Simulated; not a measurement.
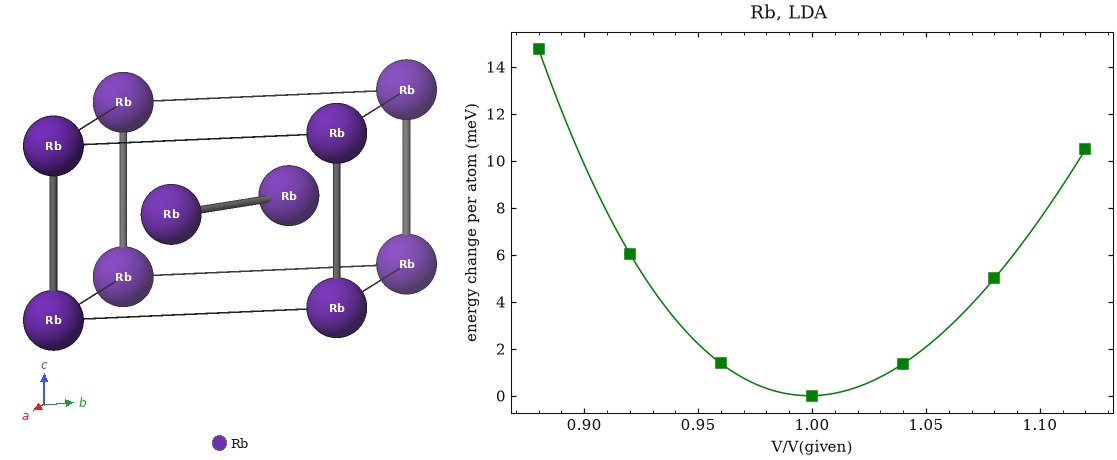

Plotted: energy change per atom against V/V(given) for Rb, space group P6/mmm (No. 191). The conventional cell is drawn beside the plot.

Structure:
```xyz
3
Lattice="7.6841 0.0000 0.0000 -3.8421 6.6546 0.0000 0.0000 0.0000 4.5926" Properties=species:S:1:pos:R:3 pbc="T T T"
Rb    3.8421    6.6546    0.0000
Rb    0.0000    4.4364    2.2963
Rb    3.8421    2.2182    2.2963
```

Calculation: plane-wave DFT, scalar-relativistic PAW made under PBE with cores redone for the functional, no dispersion; the given relaxed cell is scaled uniformly, energy at zero smearing counts from the unscaled cell, pressure at the given Fermi-Dirac smearing is positive in compression. Level: LDA, no spin polarisation.

- wave cutoff: 420 eV
- smearing width: 0.1 eV
- k mesh: 6×6×8

V(given) is 78.28 Å³/atom.

From this curve and the settings, what does the calculation give for the pressure at the same points?

The pressure falls from 0.56 GPa at V/V(given) 0.88 to −0.32 GPa at 1.12, and changes sign near 1.00.

```csv
V/V(given),pressure (GPa)
0.88,0.56
0.92,0.34
0.96,0.15
1.00,0.00
1.04,-0.13
1.08,-0.23
1.12,-0.32
```

Cost: 7 timed runs behind this (inputs of 3 atoms) took 2.5 to 4.6 s of wall time each (median 3 s), on 2 threads (processor not recorded). The program was a development build.
